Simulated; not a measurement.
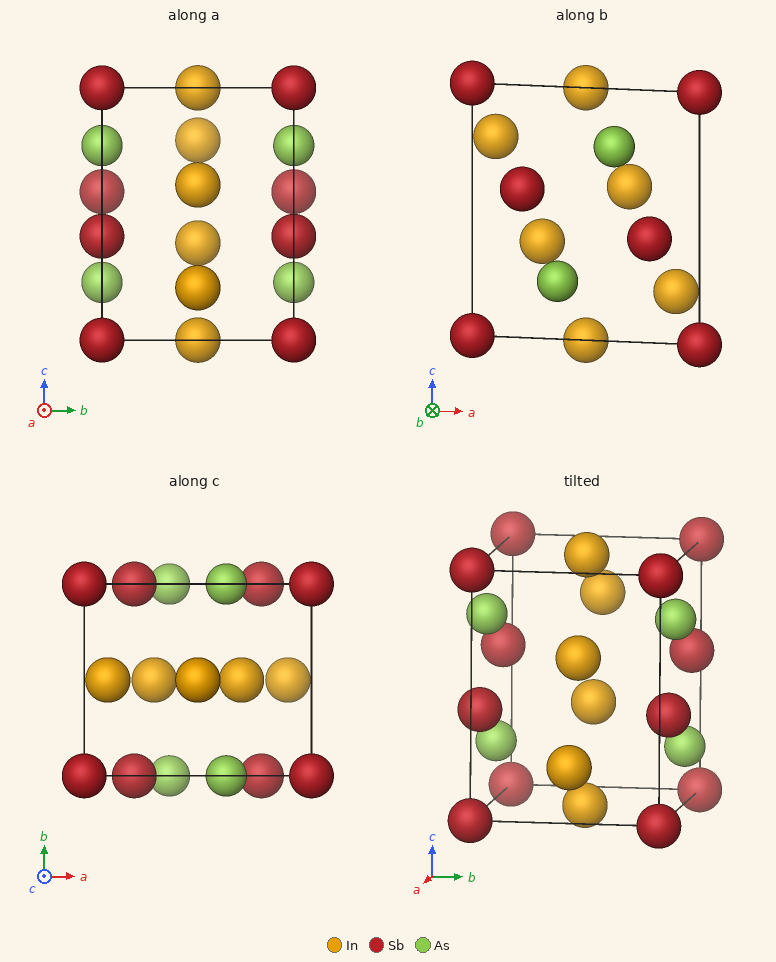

The image is a spheres-only drawing of a crystal, viewed along the a axis, along the b axis, along the c axis and slightly off an axis. One conventional unit cell is framed, with atoms on its boundary repeated.

Lattice parameters: a = 6.610 Å, b = 5.574 Å, c = 7.335 Å, α = 90.00°, β = 92.35°, γ = 90.00°.

### Reconstruct the structure as a table of Wyckoff sites, with free fractional coordinates to two decimals.

Space group P2/m (No. 10).
```csv
atom,site,x,y,z
In,1e,0.50,0.50,0.00
In,2n,0.90,0.50,0.21
In,2n,0.31,0.50,0.38
Sb,2m,0.78,0.00,0.41
Sb,1a,0.00,0.00,0.00
As,2m,0.3751,0.00,0.23
```

Provenance: a structure type filled with these elements by a generator (whether the compound takes this form wasn't checked). Earlier steps of the study, as a rule a relaxation of our own, may have changed the cell and positions, so they can lie some per cent off the listed ones. It went into a calculation with the program.

Run time: the PBE single point behind this (10 atoms in its input) needed 3.4 min of wall time on 4 threads of Arm Neoverse V1, with a peak memory of 3.3 GiB. The host was shared, so the time is rough. The program was a development build.
